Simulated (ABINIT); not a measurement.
Positron calculation, with input and output: AgAu₃ (part 2 of 2)

AgAu₃ (P4/mmm, 4 atoms in the cell); Kohn-Sham DFT of a periodic cell, PBEsol, JTH PAW PBE v2.0, no spin polarisation (ABINIT 10.8.3); cutoff 544.23 eV, 4×4×4 k-mesh, fermi-dirac of 0.2 eV. The structure was made by a generator; it need not be a known phase.

Geometry of the input (Å; fractional positions):
```
4.4589  0.0000  0.0000
0.0000  4.4589  0.0000
0.0000  0.0000  4.5088
Ag 0.0000  0.0000  0.5000
Au 0.5000  0.5000  0.2217
Au 0.5000  0.5000  0.7783
Au 0.0000  0.0000  0.0000
```

**Log, continued**
```
 Mean square residual over all n,k,spin=   80.693E-09; max=  21.503E-06
 reduced coordinates (array xred) for    4 atoms
       0.000000000000      0.000000000000      0.500000000000
       0.500000000000      0.500000000000      0.221733700000
       0.500000000000      0.500000000000      0.778266300000
       0.000000000000      0.000000000000      0.000000000000
 rms dE/dt=  1.6631E+00; max dE/dt=  4.0737E+00; dE/dt below (all hartree)
    1       0.000000000000      0.000000000000      0.000000000000
    2       0.000000000000      0.000000000000     -4.073659078709
    3       0.000000000000      0.000000000000      4.073659078709
    4       0.000000000000      0.000000000000      0.000000000000

 cartesian coordinates (angstrom) at end:
    1      0.00000000000000     0.00000000000000     2.25440206847619
    2      2.22944709849219     2.22944709849219     0.99975382386176
    3      2.22944709849219     2.22944709849219     3.50905031309062
    4      0.00000000000000     0.00000000000000     0.00000000000000

 cartesian forces (hartree/bohr) at end:
    1     -0.00000000000000    -0.00000000000000    -0.00000000000000
    2     -0.00000000000000    -0.00000000000000     0.47810627441352
    3     -0.00000000000000    -0.00000000000000    -0.47810627441352
    4     -0.00000000000000    -0.00000000000000    -0.00000000000000
 frms,max,avg= 1.9518607E-01 4.7810627E-01   0.000E+00  0.000E+00  0.000E+00 h/b

 cartesian forces (eV/Angstrom) at end:
    1     -0.00000000000000    -0.00000000000000    -0.00000000000000
    2     -0.00000000000000    -0.00000000000000    24.58521312041912
    3     -0.00000000000000    -0.00000000000000   -24.58521312041912
    4     -0.00000000000000    -0.00000000000000    -0.00000000000000
 frms,max,avg= 1.0036871E+01 2.4585213E+01   0.000E+00  0.000E+00  0.000E+00 e/A
 length scales=  1.000000000000  1.000000000000  1.000000000000 bohr
              =  0.529177210544  0.529177210544  0.529177210544 angstroms
 Fermi (or HOMO) energy (hartree) =   0.12017   Average Vxc (hartree)=  -0.38167
 Eigenvalues (hartree) for nkpt=  18  k points:
 kpt#   1, nband= 27, wtk=  0.01563, kpt=  0.0000  0.0000  0.0000 (reduced coord)
  -0.22120   -0.17219   -0.13043   -0.13043   -0.10697   -0.08893   -0.08893   -0.05752
  -0.05610    0.00512    0.01213    0.03015    0.03157    0.03335    0.04579    0.05764
   0.05946    0.08243    0.08243    0.10439    0.10439    0.19306    0.19502    0.19502
   0.27715    0.29339    0.43757
      occupation numbers for kpt#   1
   2.00000    2.00000    2.00000    2.00000    2.00000    2.00000    2.00000    2.00000
   2.00000    2.00000    2.00000    1.99999    1.99999    1.99999    1.99992    1.99960
   1.99948    1.98830    1.98830    1.79078    1.79078    0.00010    0.00008    0.00008
   0.00000    0.00000    0.00000
 prteigrs : prtvol=0 or 1, do not print more k-points.

--- !EnergyTerms
iteration_state     : {dtset: 1, }
comment             : Components of total free energy in Hartree
kinetic             :  3.84262871276409E+01
hartree             :  2.91754349387658E+01
xc                  : -2.12047108426936E+01
Ewald energy        : -1.23215458992286E+02
psp_core            :  1.06223106428389E+01
local_psp           : -8.63923196520735E+01
PAW spherical_terms :  1.21250666638247E+01
internal            : -1.40463390113983E+02
'-kT*entropy'       : -9.29892046358305E-03
total_energy        : -1.40472689034446E+02
total_energy_eV     : -3.82245659832790E+03
...

--- !EnergyTermsDC
iteration_state     : {dtset: 1, }
comment             : '"Double-counting" decomposition of free energy'
band_energy         : -6.56615000897808E-01
Ewald energy        : -1.23215458992286E+02
psp_core            :  1.06223106428389E+01
xc_dc               : -3.57067772815482E+01
PAW spherical_terms :  8.49314615060350E+00
internal            : -1.40463394481290E+02
'-kT*entropy'       : -9.29892046358305E-03
total_energy_dc     : -1.40472693401753E+02
total_energy_dc_eV  : -3.82245671716837E+03
...

--- !EnergyTermsWithPAWCore
iteration_state     : {dtset: 1, }
comment             : 'Components of total free energy, including PAW core contributions'
Total energy        : -6.23337149511065E+04
Total energy DC     : -6.23337149554738E+04
Total energy (eV)   : -1.69618679368144E+06
Total energy DC (eV): -1.69618679380028E+06
...

 Cartesian components of stress tensor (hartree/bohr^3)
  sigma(1 1)=  3.82857872E-04  sigma(3 2)=  0.00000000E+00
  sigma(2 2)=  3.82857872E-04  sigma(3 1)=  0.00000000E+00
  sigma(3 3)= -4.87740381E-03  sigma(2 1)=  0.00000000E+00

-Cartesian components of stress tensor (GPa)         [Pressure=  4.0323E+01 GPa]
- sigma(1 1)=  1.12640675E+01  sigma(3 2)=  0.00000000E+00
- sigma(2 2)=  1.12640675E+01  sigma(3 1)=  0.00000000E+00
- sigma(3 3)= -1.43498174E+02  sigma(2 1)=  0.00000000E+00

================================================================================
== DATASET  2 ==================================================================

--- !DatasetInfo
iteration_state: {dtset: 2, }
dimensions: {natom: 4, nkpt: 1, mband: 1, nsppol: 1, nspinor: 1, nspden: 1, mpw: 1279, }
cutoff_energies: {ecut:  20.0, pawecutdg:  40.0, }
electrons: {nelect:   1.00000000E+00, charge:   0.00000000E+00, occopt:   2.00000000E+00, tsmear:   1.00000000E-02, }
meta: {optdriver: 0, ionmov: 0, optcell: 0, iscf: 17, paral_kgb: 0, }
...

 mkfilename : getden/=0, take file _DEN from output of DATASET   1.

 Real(R)+Recip(G) space primitive vectors, cartesian coordinates (Bohr,Bohr^-1):
 R(1)=  8.4260889  0.0000000  0.0000000  G(1)=  0.1186790  0.0000000  0.0000000
 R(2)=  0.0000000  8.4260889  0.0000000  G(2)=  0.0000000  0.1186790  0.0000000
 R(3)=  0.0000000  0.0000000  8.5204050  G(3)=  0.0000000  0.0000000  0.1173653
 Unit cell volume ucvol=  6.0494001E+02 bohr^3
 Angles (23,13,12)=  9.00000000E+01  9.00000000E+01  9.00000000E+01 degrees

 Coarse grid specifications (used for wave-functions):

 getcut: wavevector=  0.0000  0.0000  0.0000  ngfft=  36  36  36
         ecut(hartree)=     20.000   => boxcut(ratio)=   2.09876

 Fine grid specifications (used for densities):

 getcut: wavevector=  0.0000  0.0000  0.0000  ngfft=  48  48  50
         ecut(hartree)=     40.000   => boxcut(ratio)=   2.00088

--- Pseudopotential description ------------------------------------------------
- pspini: atom type   1  psp file is ./Ag.GGA_PBE-JTH.xml
 Pseudopotential format is: paw10
 basis_size (lnmax)=  6 (lmn_size= 18), orbitals=   0   0   1   1   2   2
 Spheres core radius: rc_sph= 2.51516130
 Shapefunction is BESSEL type: shapef(r,l)=aa(1,l)*jl(q(1,l)*r)+aa(2,l)*jl(q(2,l)*r)
 Radius for shape functions =  2.20290272
 Compensation charge density is not taken into account in XC energy/potential

- pspini: atom type   2  psp file is ./Au.GGA_PBE-JTH.xml
 Pseudopotential format is: paw10
 basis_size (lnmax)=  6 (lmn_size= 18), orbitals=   0   0   1   1   2   2
 Spheres core radius: rc_sph= 2.50869560
 Shapefunction is SIN type: shapef(r)=[sin(pi*r/rshp)/(pi*r/rshp)]**2
 Radius for shape functions =  2.26305713
 Compensation charge density is not taken into account in XC energy/potential

--------------------------------------------------------------------------------

================================================================================

--- !BeginCycle
iteration_state: {dtset: 2, }
solver: {iscf: 17, nstep: 80, nline: 10, wfoptalg: 10, }
tolerances: {toldfe: 1.00E-07, }
...

     iter   Etot(hartree)      deltaE(h)  residm     nres2
 ETOT  1  -140.56905908623    -1.406E+02 2.005E-01 3.271E-01
 ETOT  2  -140.79712289327    -2.281E-01 8.229E-03 6.677E-02
 ETOT  3  -140.80180661482    -4.684E-03 7.346E-04 1.291E-02
 ETOT  4  -140.80233683464    -5.302E-04 9.228E-05 6.092E-04
 ETOT  5  -140.80241286611    -7.603E-05 1.346E-05 9.411E-05
 ETOT  6  -140.80242490617    -1.204E-05 2.131E-06 2.024E-05
 ETOT  7  -140.80242669338    -1.787E-06 3.433E-07 1.898E-06
 ETOT  8  -140.80242707318    -3.798E-07 5.568E-08 4.103E-08
 ETOT  9  -140.80242711551    -4.233E-08 9.071E-09 3.624E-09
 ETOT 10  -140.80242711091     4.595E-09 1.482E-09 1.854E-10

 At SCF step   10, etot is converged :
  for the second time, diff in etot=  4.595E-09 < toldfe=  1.000E-07

--- !ResultsGS
iteration_state: {dtset: 2, }
comment   : Summary of ground state results
lattice_vectors:
- [  8.4260889,   0.0000000,   0.0000000, ]
- [  0.0000000,   8.4260889,   0.0000000, ]
- [  0.0000000,   0.0000000,   8.5204050, ]
lattice_lengths: [   8.42609,    8.42609,    8.52040, ]
lattice_angles: [ 90.000,  90.000,  90.000, ] # degrees, (23, 13, 12)
lattice_volume:   6.0494001E+02
convergence: {deltae:  4.595E-09, res2:  1.854E-10, residm:  1.482E-09, diffor:  0.000E+00, }
etotal    :  -1.40802427E+02
entropy   :   0.00000000E+00
fermie    :  -3.29736170E-01
cartesian_stress_tensor: null
pressure_GPa: null
xred      :
- [  0.0000E+00,   0.0000E+00,   5.0000E-01, Ag]
- [  5.0000E-01,   5.0000E-01,   2.2173E-01, Au]
- [  5.0000E-01,   5.0000E-01,   7.7827E-01, Au]
- [  0.0000E+00,   0.0000E+00,   0.0000E+00, Au]
cartesian_forces: null
force_length_stats: {min: null, max: null, mean: null, }
...

 Integrated electronic density in atomic spheres:
 ------------------------------------------------
 Atom  Sphere_radius  Integrated_density
    1        2.51516          0.02567637
    2        2.50870          0.02540595
    3        2.50870          0.02540595
    4        2.50870          0.02516908

--------------------------------------------------------------------------------
 Results for electron-positron annihilation:

 # Zero-positron density limit of Arponen and Pajanne fitted by Sterne & Kaiser
   + GGA corrections
   Ref.: P.A. Sterne and J.H. Kaiser, Phys. Rev. B 43, 13892 (1991)
         B. Barbiellini, M.J. Puska, T. Torsti and R.M. Nieminen, Phys. Rev. B 51, 7341 (1995)
 # Enhancement factor of Sterne & Kaiser
   Ref.: P.A. Sterne and J.H. Kaiser, Phys. Rev. B 43, 13892 (1991)

 Positron lifetime                         (ps)   =  2.18649781E+02
 Positron lifetime with IPM for core elec. (ps)   =  2.21940956E+02
 Annihilation rate                         (ns-1) =  4.57352390E+00
 Annihilation rate with IPM for core elec. (ns-1) =  4.50570287E+00

 Annihilation rate core/valence decomposition:
   Core    contribution to ann.rate          (ns-1) =  5.48953310E-01
   Valence contribution to ann.rate          (ns-1) =  4.02457059E+00
   Core    contribution to ann.rate with IPM (ns-1) =  4.57836388E-01
   Valence contribution to ann.rate with IPM (ns-1) =  4.04786648E+00

 Annihilation rate PAW decomposition:
   Plane-wave contribution to ann.rate          (ns-1) =  4.26947308E+00
   Plane-wave valence contribution to ann.rate  (ns-1) =  4.11724880E+00
   On-site core contribution to ann.rate        (ns-1) =  3.96729026E-01
   On-site valence contribution to ann.rate     (ns-1) = -9.26782048E-02
   Plane-wave contribution to ann.rate with IPM (ns-1) =  4.20677442E+00
   Plane-wave core contrb. to ann.rate with IPM (ns-1) =  7.34973728E-02

      (*) IPM=Independent particle Model

================================================================================

 ----iterations are completed or convergence reached----

 Mean square residual over all n,k,spin=   14.815E-10; max=  14.815E-10
 reduced coordinates (array xred) for    4 atoms
       0.000000000000      0.000000000000      0.500000000000
       0.500000000000      0.500000000000      0.221733700000
       0.500000000000      0.500000000000      0.778266300000
       0.000000000000      0.000000000000      0.000000000000
 rms dE/dt=  0.0000E+00; max dE/dt=  0.0000E+00; dE/dt below (all hartree)
    1       0.000000000000      0.000000000000      0.000000000000
    2       0.000000000000      0.000000000000      0.000000000000
    3       0.000000000000      0.000000000000      0.000000000000
    4       0.000000000000      0.000000000000      0.000000000000

 cartesian coordinates (angstrom) at end:
    1      0.00000000000000     0.00000000000000     2.25440206847619
    2      2.22944709849219     2.22944709849219     0.99975382386176
    3      2.22944709849219     2.22944709849219     3.50905031309062
    4      0.00000000000000     0.00000000000000     0.00000000000000
 length scales=  1.000000000000  1.000000000000  1.000000000000 bohr
              =  0.529177210544  0.529177210544  0.529177210544 angstroms
 Fermi (or HOMO) energy (hartree) =  -0.32974   Average Vxc (hartree)=  -0.30290
 Eigenvalues (hartree) for nkpt=   1  k points:
 kpt#   1, nband=  1, wtk=  1.00000, kpt=  0.0000  0.0000  0.0000 (reduced coord)
  -0.32974

--- !EnergyTerms
iteration_state     : {dtset: 2, }
comment             : Components of total free energy in Hartree
kinetic             :  1.86560450678273E-01
local_psp           : -9.30454574686236E-01
PAW spherical_terms : -2.31040274737697E-03
positronic          : -7.46204526755361E-01
electronic          : -1.40472693401753E+02
electron_positron_interaction:  4.16508761101097E-01
total_energy        : -1.40802389167407E+02
total_energy_eV     : -3.83142819599125E+03
...

--- !EnergyTermsDC
iteration_state     : {dtset: 2, }
comment             : '"Double-counting" decomposition of free energy'
band_energy         : -3.29736170477344E-01
PAW spherical_terms :  0.00000000000000E+00
electron_positron_dc: -4.16506299784244E-01
positronic          : -7.46242470261604E-01
electronic          : -1.40472693401753E+02
electron_positron_interaction:  4.16508761101097E-01
total_energy_dc     : -1.40802427110914E+02
total_energy_dc_eV  : -3.83142922848666E+03
...

== END DATASET(S) ==============================================================
================================================================================

 -outvars: echo values of variables after computation  --------
            acell      1.0000000000E+00  1.0000000000E+00  1.0000000000E+00 Bohr
           etotal1    -1.4047269340E+02
           etotal2    -1.4080242711E+02
            fcart1    -0.0000000000E+00 -0.0000000000E+00 -0.0000000000E+00
                      -0.0000000000E+00 -0.0000000000E+00  4.7810627441E-01
                      -0.0000000000E+00 -0.0000000000E+00 -4.7810627441E-01
                      -0.0000000000E+00 -0.0000000000E+00 -0.0000000000E+00
            fcart2     9.9999999999E+99  9.9999999999E+99  9.9999999999E+99
                       9.9999999999E+99  9.9999999999E+99  9.9999999999E+99
                       9.9999999999E+99  9.9999999999E+99  9.9999999999E+99
                       9.9999999999E+99  9.9999999999E+99  9.9999999999E+99
            rprim      8.4260888567E+00  0.0000000000E+00  0.0000000000E+00
                       0.0000000000E+00  8.4260888567E+00  0.0000000000E+00
                       0.0000000000E+00  0.0000000000E+00  8.5204049742E+00
           strten1     3.8285787218E-04  3.8285787218E-04 -4.8774038111E-03
                       0.0000000000E+00  0.0000000000E+00  0.0000000000E+00
           strten2     9.9999999999E+99  9.9999999999E+99  9.9999999999E+99
                       9.9999999999E+99  9.9999999999E+99  9.9999999999E+99
           xangst      0.0000000000E+00  0.0000000000E+00  2.2544020685E+00
                       2.2294470985E+00  2.2294470985E+00  9.9975382386E-01
                       2.2294470985E+00  2.2294470985E+00  3.5090503131E+00
                       0.0000000000E+00  0.0000000000E+00  0.0000000000E+00
             xred      0.0000000000E+00  0.0000000000E+00  5.0000000000E-01
                       5.0000000000E-01  5.0000000000E-01  2.2173370000E-01
                       5.0000000000E-01  5.0000000000E-01  7.7826630000E-01
                       0.0000000000E+00  0.0000000000E+00  0.0000000000E+00
 Calculation completed.
```

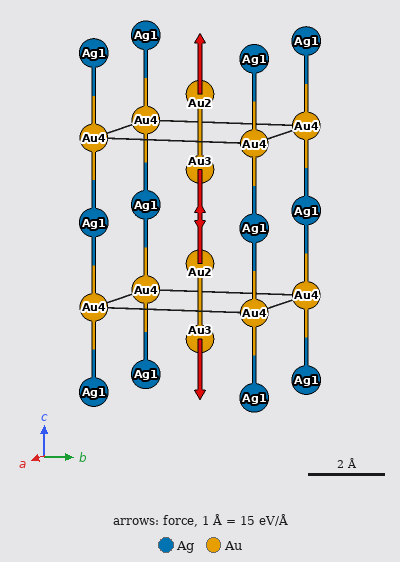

**Figure 1.** Forces on the atoms as red arrows (ball-and-stick view of the cell of the calculation, seen slightly off an axis; bonded neighbours outside the cell are drawn too; atoms are numbered from 1 in the order of the input). The largest act on Au2, Au3 (24.59 eV/Å). The geometry is not a stationary point of this energy.

**Summary**

| quantity | value |
| --- | --- |
| outcome | converged |
| space group (tolerance 0.01 Å) | P4/mmm (123) |
| electrons treated | 44 |
| free energy | −3822.4567 eV |
| positron lifetime (one of the program's estimates) | 218.6 ps |
| Fermi energy | 3.270 eV |
| gap on the k-point mesh | none (metallic) |
| pressure | 40.32 GPa |
| largest force (length of the vector) | 24.585 eV/Å |
| wall time | 97 s |
| peak memory | 0.15 GiB |

**Notes**

Points of doubt noted for this run: PAW basis incomplete for positron; PAW spheres overlap. Spin–orbit coupling is left out, which matters for Au.

Hardware used: one thread of Intel Xeon Platinum 8488C (Sapphire Rapids). The host was shared with other jobs.
